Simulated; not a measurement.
**CdSe: molecular dynamics (part 2 of 2)**

CdSe (16 atoms in the cell); DFT, r2SCAN, plane waves, PAW; cutoff 500 eV, 3×3×2 k-mesh, Fermi–Dirac smearing of 0.19 eV. The structure was built on a prototype by a generator. The run did not end well. The geometry comes from this level: r2SCAN. It belongs to a series of runs on one base structure; here: npt_langevin at 2200 K.

Geometry of the input (Å; fractional positions):
```
8.0387  0.0000  0.0000
-4.0194  6.9617  0.0000
0.0000  0.0000  6.6587
Cd 0.0000  0.0000  0.0000
Cd 0.0000  0.0000  0.5000
Se 0.1667  0.3333  0.2500
Se 0.3333  0.1667  0.7500
Cd 0.0000  0.5000  0.0000
Cd 0.0000  0.5000  0.5000
Se 0.1667  0.8333  0.2500
Se 0.3333  0.6667  0.7500
Cd 0.5000  0.0000  0.0000
Cd 0.5000  0.0000  0.5000
Se 0.6667  0.3333  0.2500
Se 0.8333  0.1667  0.7500
Cd 0.5000  0.5000  0.0000
Cd 0.5000  0.5000  0.5000
Se 0.6667  0.8333  0.2500
Se 0.8333  0.6667  0.7500
```

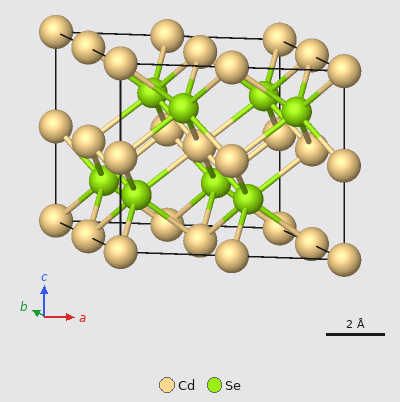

The geometry at step 2 of the log (ball-and-stick view of the cell of the calculation, seen slightly off an axis).

Output, continued
```
  k-point 0: bands = ["-94.7931", "-94.7548", "-94.7529", "-94.7476", "-94.7246", "-94.7210", "-94.7135", "-94.7021", "-54.9645", "-54.9580", "-54.9534", "-54.9306", "-54.9240", "-54.9213", "-54.9191", "-54.9162", "-54.9141", "-54.9128", "-54.9128", "-54.9069", "-54.8980", "-54.8953", "-54.8885", "-54.8880", "-54.8854", "-54.8849", "-54.8805", "-54.8792", "-54.8753", "-54.8724", "-54.8667", "-54.8624", "-37.4341", "-37.4332", "-37.4297", "-37.4244", "-37.4242", "-37.4077", "-37.4039", "-37.4017",
      "-37.3998", "-37.3981", "-37.3963", "-37.3910", "-37.3904", "-37.3903", "-37.3888", "-37.3794", "-37.3790", "-37.3775", "-37.3665", "-37.3661", "-37.3511", "-37.3473", "-37.3380", "-37.3306", "-37.3284", "-37.3236", "-37.3222", "-37.3205", "-37.3194", "-37.3188", "-37.3136", "-37.3125", "-37.3124", "-37.3121", "-37.3094", "-37.2548", "-37.2516", "-37.2461", "-37.2395", "-37.2379", "-3.3696", "-2.6077", "-2.5743", "-2.5589", "-2.4125", "-2.3739", "-2.3656", "-2.3002",
      "1.4519", "1.4556", "1.4605", "1.4747", "1.4779", "1.4816", "1.4864", "1.5034", "1.5072", "1.5633", "1.5725", "1.5761", "1.6353", "1.6375", "1.6378", "1.7833", "1.7841", "1.7982", "1.7984", "1.8350", "1.9015", "1.9046", "1.9085", "1.9123", "1.9150", "1.9158", "1.9386", "1.9447", "1.9474", "1.9792", "1.9828", "1.9985", "2.0042", "2.0077", "2.1343", "2.1422", "2.1550", "2.4241", "2.4386", "2.4535",
      "5.0530", "5.3292", "5.3545", "5.3692", "6.3066", "6.3412", "6.3697", "6.9771", "7.0024", "7.0195", "7.9390", "7.9593", "7.9857", "8.3764", "8.4228", "8.5017", "9.3515", "9.3744", "9.3986", "10.0107", "10.0179", "10.0221", "10.0457", "10.0704", "10.6305", "12.4973", "12.5555", "12.5944", "13.4770", "13.5905", "13.6772", "13.7974", "13.9325", "13.9411", "13.9958", "15.9091", "15.9149", "15.9328", "16.7399", "16.7816",
      "17.3097", "17.3122", "17.4398", "17.5175", "18.1234", "18.1927", "18.2703", "18.4377", "18.5169", "18.5855", "18.7600", "18.7988", "18.8759", "20.0480", "20.0586", "20.3749", "20.7092", "20.9363", "20.9813"]
  k-point 1: bands = ["-94.7931", "-94.7548", "-94.7529", "-94.7476", "-94.7246", "-94.7210", "-94.7135", "-94.7021", "-54.9644", "-54.9580", "-54.9534", "-54.9277", "-54.9264", "-54.9207", "-54.9192", "-54.9165", "-54.9141", "-54.9128", "-54.9126", "-54.9069", "-54.8987", "-54.8936", "-54.8885", "-54.8880", "-54.8870", "-54.8850", "-54.8805", "-54.8794", "-54.8755", "-54.8725", "-54.8667", "-54.8624", "-37.4341", "-37.4332", "-37.4297", "-37.4244", "-37.4242", "-37.4077", "-37.4039", "-37.4017",
      "-37.3998", "-37.3981", "-37.3963", "-37.3910", "-37.3904", "-37.3903", "-37.3888", "-37.3794", "-37.3790", "-37.3775", "-37.3665", "-37.3661", "-37.3511", "-37.3473", "-37.3380", "-37.3306", "-37.3284", "-37.3236", "-37.3222", "-37.3205", "-37.3194", "-37.3188", "-37.3136", "-37.3125", "-37.3124", "-37.3121", "-37.3094", "-37.2548", "-37.2516", "-37.2461", "-37.2395", "-37.2379", "-3.0003", "-2.8986", "-2.5657", "-2.5086", "-2.4688", "-2.4476", "-2.4405", "-2.3392",
      "1.6399", "1.6455", "1.6605", "1.6620", "1.6709", "1.6735", "1.6771", "1.6801", "1.6901", "1.7009", "1.7040", "1.7127", "1.7137", "1.7157", "1.7182", "1.7296", "1.7324", "1.7418", "1.7689", "1.7769", "1.7957", "1.8055", "1.8155", "1.8297", "1.8505", "1.8538", "1.8719", "1.8752", "1.9428", "1.9573", "1.9644", "1.9692", "1.9776", "1.9838", "2.0105", "2.0313", "2.0470", "2.0688", "2.0826", "2.1003",
      "5.1988", "5.2420", "5.3026", "5.3277", "5.3467", "5.4450", "6.5007", "6.5287", "8.6313", "8.6353", "8.6623", "8.7000", "8.7487", "8.7524", "8.7791", "8.8182", "8.8430", "8.8885", "8.9281", "8.9571", "9.6804", "9.7268", "9.7610", "9.8123", "11.9673", "12.0515", "12.1324", "12.1427", "12.2426", "12.2519", "13.1112", "13.2023", "15.7869", "15.8297", "15.8967", "15.9382", "15.9503", "16.0087", "16.8532", "16.9905",
      "17.0707", "17.1011", "17.1584", "17.2310", "18.0352", "18.1310", "18.1720", "18.1875", "18.2377", "18.2458", "18.3036", "18.3595", "18.3801", "18.4113", "18.4749", "18.5185", "21.2282", "21.3151", "21.3268"]
  k-point 2: bands = ["-94.7931", "-94.7548", "-94.7529", "-94.7476", "-94.7246", "-94.7210", "-94.7135", "-94.7021", "-54.9645", "-54.9580", "-54.9534", "-54.9306", "-54.9240", "-54.9213", "-54.9191", "-54.9162", "-54.9141", "-54.9128", "-54.9128", "-54.9069", "-54.8980", "-54.8953", "-54.8885", "-54.8880", "-54.8854", "-54.8849", "-54.8805", "-54.8792", "-54.8753", "-54.8724", "-54.8667", "-54.8624", "-37.4341", "-37.4332", "-37.4297", "-37.4244", "-37.4242", "-37.4077", "-37.4039", "-37.4017",
      "-37.3998", "-37.3981", "-37.3963", "-37.3910", "-37.3904", "-37.3903", "-37.3888", "-37.3794", "-37.3790", "-37.3775", "-37.3665", "-37.3661", "-37.3511", "-37.3473", "-37.3380", "-37.3306", "-37.3284", "-37.3236", "-37.3222", "-37.3205", "-37.3194", "-37.3188", "-37.3136", "-37.3125", "-37.3124", "-37.3121", "-37.3094", "-37.2548", "-37.2516", "-37.2461", "-37.2395", "-37.2379", "-3.1875", "-2.7755", "-2.5662", "-2.5397", "-2.4534", "-2.4173", "-2.4041", "-2.3157",
      "1.4570", "1.4641", "1.4804", "1.4887", "1.4974", "1.5062", "1.5663", "1.5761", "1.6239", "1.6295", "1.6387", "1.6707", "1.6814", "1.6854", "1.6997", "1.7445", "1.7610", "1.8055", "1.8312", "1.8466", "1.8509", "1.8863", "1.8956", "1.9153", "1.9192", "1.9218", "1.9255", "1.9369", "1.9458", "1.9603", "1.9763", "1.9783", "1.9868", "1.9913", "2.0742", "2.1220", "2.1414", "2.1612", "2.2849", "2.3256",
      "5.2966", "5.3304", "5.3973", "5.9037", "6.1108", "6.6348", "6.6902", "6.9051", "6.9451", "7.1552", "7.5839", "7.8969", "7.9203", "8.2549", "8.7403", "8.8352", "8.8670", "8.9374", "8.9569", "9.0185", "9.2610", "9.4724", "10.0415", "10.0886", "11.7548", "11.8443", "12.4061", "13.0531", "13.6320", "14.2174", "14.5042", "14.5637", "14.7433", "15.1719", "15.3811", "15.4588", "16.1968", "16.2843", "16.3663", "16.4464",
      "17.1771", "17.4240", "17.4975", "17.5577", "17.6750", "17.7198", "17.7928", "17.8915", "17.9882", "18.2295", "18.3642", "18.3851", "18.5925", "19.5890", "19.7889", "19.9859", "20.1124", "20.6666", "20.7901"]
  k-point 9: bands = ["-94.7931", "-94.7548", "-94.7529", "-94.7476", "-94.7246", "-94.7210", "-94.7135", "-94.7021", "-54.9644", "-54.9580", "-54.9534", "-54.9277", "-54.9264", "-54.9207", "-54.9192", "-54.9165", "-54.9141", "-54.9128", "-54.9126", "-54.9069", "-54.8987", "-54.8936", "-54.8885", "-54.8880", "-54.8870", "-54.8850", "-54.8805", "-54.8794", "-54.8755", "-54.8725", "-54.8668", "-54.8624", "-37.4341", "-37.4332", "-37.4297", "-37.4244", "-37.4242", "-37.4077", "-37.4039", "-37.4017",
      "-37.3998", "-37.3981", "-37.3964", "-37.3910", "-37.3904", "-37.3903", "-37.3888", "-37.3794", "-37.3790", "-37.3775", "-37.3665", "-37.3661", "-37.3511", "-37.3473", "-37.3380", "-37.3306", "-37.3284", "-37.3236", "-37.3222", "-37.3205", "-37.3194", "-37.3188", "-37.3136", "-37.3125", "-37.3124", "-37.3121", "-37.3094", "-37.2548", "-37.2516", "-37.2461", "-37.2395", "-37.2379", "-2.8901", "-2.7931", "-2.6425", "-2.5499", "-2.5415", "-2.4665", "-2.4598", "-2.3549",
      "1.5861", "1.5992", "1.6255", "1.6303", "1.6516", "1.6750", "1.6769", "1.6812", "1.6880", "1.6947", "1.6977", "1.7111", "1.7154", "1.7432", "1.7479", "1.7546", "1.7641", "1.7710", "1.7783", "1.7940", "1.8060", "1.8129", "1.8299", "1.8383", "1.8427", "1.8638", "1.8661", "1.8821", "1.9017", "1.9041", "1.9122", "1.9155", "1.9250", "1.9268", "1.9371", "1.9411", "2.1079", "2.1144", "2.1387", "2.1452",
      "5.5629", "5.5985", "5.6546", "5.6667", "5.8832", "6.0246", "6.5804", "6.5940", "7.4808", "7.5100", "7.5754", "7.6242", "8.3413", "8.3660", "8.6656", "8.7878", "8.9939", "9.0895", "9.3287", "9.3607", "9.3797", "9.4082", "9.4773", "9.5420", "12.6858", "12.8028", "12.9189", "12.9601", "13.0646", "13.0784", "13.6679", "13.7353", "15.8223", "15.8497", "15.9130", "15.9414", "16.3071", "16.3604", "16.4051", "16.4418",
      "16.7643", "16.8611", "16.9229", "16.9796", "17.4651", "17.5031", "17.6101", "17.6896", "18.0988", "18.1503", "18.1956", "18.2515", "19.3661", "19.5022", "19.5386", "19.5905", "19.9071", "20.1091", "20.6001"]
End of that report.
Error: SIGTERM received: cancelled by the caller after 6 completed SCF iterations
```

Trajectory as extended XYZ (Å, eV, eV/Å), 5 frames, from step=0 to step=4
```
16
Lattice="8.0387 0.0000 0.0000 -4.0194 6.9617 0.0000 0.0000 0.0000 6.6587" Properties=species:S:1:pos:R:3:forces:R:3 step=0 time_fs=0.0 energy=-109980.52863 temperature=2062.5 pressure_GPa=1.31
Cd    0.0000    0.0000    0.0000    0.0000   0.0000   0.0000
Cd    0.0000    0.0000    3.3294    0.0000   0.0000   0.0000
Se    0.0000    2.3206    1.6647    0.0000   0.0000   0.0000
Se    2.0097    1.1603    4.9940    0.0000   0.0000   0.0000
Cd   -2.0097    3.4809    0.0000    0.0000   0.0000   0.0000
Cd   -2.0097    3.4809    3.3294    0.0000   0.0000   0.0000
Se   -2.0097    5.8014    1.6647    0.0000   0.0000   0.0000
Se    0.0000    4.6411    4.9940    0.0000   0.0000   0.0000
Cd    4.0194    0.0000    0.0000    0.0000   0.0000   0.0000
Cd    4.0194    0.0000    3.3294    0.0000   0.0000   0.0000
Se    4.0194    2.3206    1.6647    0.0000   0.0000   0.0000
Se    6.0290    1.1603    4.9940    0.0000   0.0000   0.0000
Cd    2.0097    3.4809    0.0000    0.0000   0.0000   0.0000
Cd    2.0097    3.4809    3.3294    0.0000   0.0000   0.0000
Se    2.0097    5.8014    1.6647    0.0000   0.0000   0.0000
Se    4.0194    4.6411    4.9940    0.0000   0.0000   0.0000
16
Lattice="8.0386 0.0000 0.0000 -4.0193 6.9616 0.0000 0.0000 0.0000 6.6586" Properties=species:S:1:pos:R:3:forces:R:3 step=1 time_fs=2.0 energy=-109980.52124 temperature=2048.8 pressure_GPa=1.32
Cd    0.0050   -0.0069    0.0013   -0.0379  -0.0042   0.0010
Cd   -0.0049    0.0048    3.3254   -0.0083  -0.0382   0.0065
Se    0.0060    2.3110    1.6787   -0.0209   0.0860  -0.0880
Se    1.9943    1.1661    4.9850    0.0524  -0.0253   0.0398
Cd   -2.0093    3.4807    0.0017    0.0253  -0.0293   0.0089
Cd   -2.0064    3.4838    3.3341    0.0033  -0.0170  -0.0239
Se   -2.0113    5.8093    1.6504    0.0205  -0.0641   0.0248
Se    0.0084    4.6425    4.9816   -0.0555   0.0263   0.0636
Cd    4.0105    0.0041   -0.0049    0.0439  -0.0191   0.0010
Cd    4.0055    0.0182    3.3375    0.0397  -0.0477  -0.0117
Se    4.0277    2.2972    1.6726   -0.0267   0.1087  -0.0383
Se    6.0426    1.1483    4.9936   -0.0527   0.0475   0.0630
Cd    2.0133    3.4774   -0.0079    0.0005   0.0206   0.0787
Cd    2.0004    3.4827    3.3307    0.0370   0.0177  -0.0595
Se    2.0144    5.8050    1.6793   -0.0291  -0.0634  -0.0664
Se    4.0253    4.6296    4.9947    0.0085   0.0014   0.0004
16
Lattice="8.0385 0.0000 0.0000 -4.0192 6.9615 0.0000 0.0000 0.0000 6.6585" Properties=species:S:1:pos:R:3:forces:R:3 step=2 time_fs=4.0 energy=-109980.49986 temperature=1864.3 pressure_GPa=1.25
Cd    0.0072   -0.0121    0.0026   -0.0688  -0.0112   0.0030
Cd   -0.0098    0.0089    3.3225   -0.0121  -0.0788   0.0106
Se    0.0124    2.3005    1.6921   -0.0445   0.1762  -0.1737
Se    1.9795    1.1708    4.9775    0.0956  -0.0469   0.0795
Cd   -2.0080    3.4817    0.0025    0.0474  -0.0603   0.0269
Cd   -2.0033    3.4868    3.3404    0.0078  -0.0378  -0.0579
Se   -2.0127    5.8156    1.6357    0.0382  -0.1219   0.0508
Se    0.0146    4.6437    4.9677   -0.0966   0.0489   0.1272
Cd    4.0012    0.0081   -0.0108    0.0827  -0.0367   0.0089
Cd    3.9918    0.0355    3.3461    0.0749  -0.1030  -0.0238
Se    4.0360    2.2742    1.6828   -0.0456   0.2187  -0.0860
Se    6.0535    1.1353    4.9936   -0.0982   0.0986   0.1253
Cd    2.0183    3.4745   -0.0154   -0.0050   0.0384   0.1527
Cd    1.9930    3.4833    3.3317    0.0710   0.0371  -0.1170
Se    2.0194    5.8092    1.6926   -0.0590  -0.1310  -0.1279
Se    4.0308    4.6170    4.9959    0.0120   0.0097   0.0015
16
Lattice="8.0386 0.0000 0.0000 -4.0193 6.9616 0.0000 0.0000 0.0000 6.6586" Properties=species:S:1:pos:R:3:forces:R:3 step=3 time_fs=6.0 energy=-109980.46553 temperature=1951.5 pressure_GPa=1.36
Cd    0.0073   -0.0166    0.0034   -0.0946  -0.0170   0.0081
Cd   -0.0129    0.0125    3.3215   -0.0175  -0.1147   0.0103
Se    0.0199    2.2922    1.7035   -0.0678   0.2572  -0.2534
Se    1.9663    1.1755    4.9712    0.1260  -0.0664   0.1176
Cd   -2.0063    3.4834    0.0027    0.0683  -0.0935   0.0491
Cd   -1.9994    3.4905    3.3469    0.0108  -0.0659  -0.0966
Se   -2.0127    5.8220    1.6225    0.0458  -0.1761   0.0741
Se    0.0192    4.6451    4.9539   -0.1265   0.0707   0.1868
Cd    3.9910    0.0113   -0.0180    0.1197  -0.0486   0.0201
Cd    3.9782    0.0530    3.3541    0.1095  -0.1648  -0.0296
Se    4.0454    2.2520    1.6933   -0.0658   0.3379  -0.1388
Se    6.0617    1.1215    4.9937   -0.1296   0.1532   0.1840
Cd    2.0234    3.4734   -0.0248   -0.0131   0.0542   0.2293
Cd    1.9866    3.4839    3.3310    0.1070   0.0597  -0.1749
Se    2.0246    5.8181    1.7056   -0.0820  -0.2143  -0.1840
Se    4.0368    4.6029    4.9992    0.0096   0.0282  -0.0020
16
Lattice="8.0377 0.0000 0.0000 -4.0189 6.9609 0.0000 0.0000 0.0000 6.6579" Properties=species:S:1:pos:R:3:forces:R:3 step=4 time_fs=8.0 energy=-109980.41717 temperature=1983.2 pressure_GPa=1.48
Cd    0.0064   -0.0209    0.0067   -0.1241  -0.0177   0.0035
Cd   -0.0144    0.0157    3.3207   -0.0305  -0.1465   0.0124
Se    0.0287    2.2862    1.7139   -0.0906   0.3348  -0.3286
Se    1.9526    1.1782    4.9646    0.1503  -0.0790   0.1568
Cd   -2.0038    3.4860    0.0016    0.0910  -0.1301   0.0771
Cd   -1.9944    3.4932    3.3521    0.0136  -0.0955  -0.1349
Se   -2.0121    5.8290    1.6100    0.0526  -0.2389   0.1024
Se    0.0249    4.6468    4.9419   -0.1570   0.0917   0.2327
Cd    3.9783    0.0139   -0.0266    0.1616  -0.0537   0.0314
Cd    3.9635    0.0710    3.3611    0.1478  -0.2355  -0.0261
Se    4.0552    2.2290    1.7026   -0.0888   0.4736  -0.1965
Se    6.0675    1.1095    4.9929   -0.1512   0.2029   0.2380
Cd    2.0291    3.4720   -0.0356   -0.0234   0.0683   0.3102
Cd    1.9806    3.4840    3.3298    0.1481   0.0877  -0.2384
Se    2.0295    5.8310    1.7159   -0.1012  -0.3145  -0.2235
Se    4.0432    4.5878    5.0038    0.0018   0.0524  -0.0164
```

Outcome

| quantity | value |
| --- | --- |
| outcome | stopped at the time limit |
| mean temperature over the second half | 1933 K |
| trajectory | 4 steps, 8 fs |
| ensemble | npt_langevin |
| temperature in the input | 2200 K |
| time step | 2.0 fs |
| space group of the start (tolerance 0.01 Å) | P6₃/mmc (194) |
| wall time | 7.6 min (CPU time 27 min) |
| peak memory | 3 GiB |

What went wrong

The run was cut off by its time limit, so the output is incomplete.

Hardware: 4 threads of Intel Xeon at 2.5 GHz (Skylake/Cascade Lake). The host was shared with other jobs. The program was a development build.
